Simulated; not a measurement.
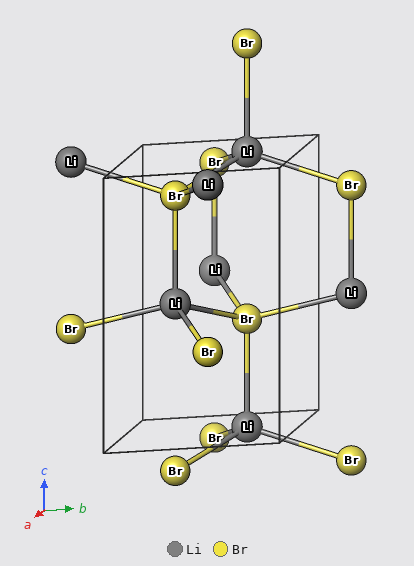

Shown here is a ball-and-stick view of the crystal, taken slightly off an axis. Atoms at the boundary of the conventional unit cell (the box) are drawn once for each face, edge or corner they touch. Atoms of adjacent cells appear where they bond to atoms in the box.

LiBr, wurtzite, space group P6_3mc (No. 186), a = 4.282 Å, b = 4.282 Å, c = 6.486 Å, α = 90.00°, β = 90.00°, γ = 120.00°. The cell started as a structure type filled with these elements by a generator (whether the compound takes this form wasn't checked). The cell was then strained or its atoms displaced on purpose. It was run through an electronic-structure code as a DFT input.

This one geometry was computed with an electronic-structure code (DFT, plane waves, PAW) at three levels of theory: PBE, HSE06 and r2SCAN. It was relaxed with r2SCAN and then strained.

How does the band gap change with the level of theory?

PBE: a gap of 4.75 eV, direct; r2SCAN: a gap of 5.40 eV, direct; HSE06: a gap of 5.92 eV, direct.

Collect the results in a table.

| level | cutoff (eV) | k-mesh of the run's cell | gap (eV) | pressure (GPa) |
| --- | --- | --- | --- | --- |
| PBE | 420 | 12×12×4 | 4.75 | -0.1 |
| HSE06 | 420 | 6×6×4 | 5.92 | -0.5 |
| r2SCAN | 500 | 12×12×4 | 5.40 | -0.6 |

Gaps are taken on the k-mesh, the band path or extra points of each run.

Wall-clock times with 4 atoms in the input: PBE single point, 18 s; r2SCAN single point, 32 s; HSE06 single point, 7.3 min. They ran on 2 threads (processor not recorded). Launch command: `dft run input.yaml --threads 2 --pin off --max-ram 2211MiB --backend cpu --events-out ev --progress --plain --runs-dir out`. The times give a sense of scale, and aren't a controlled comparison. The program was a development build.
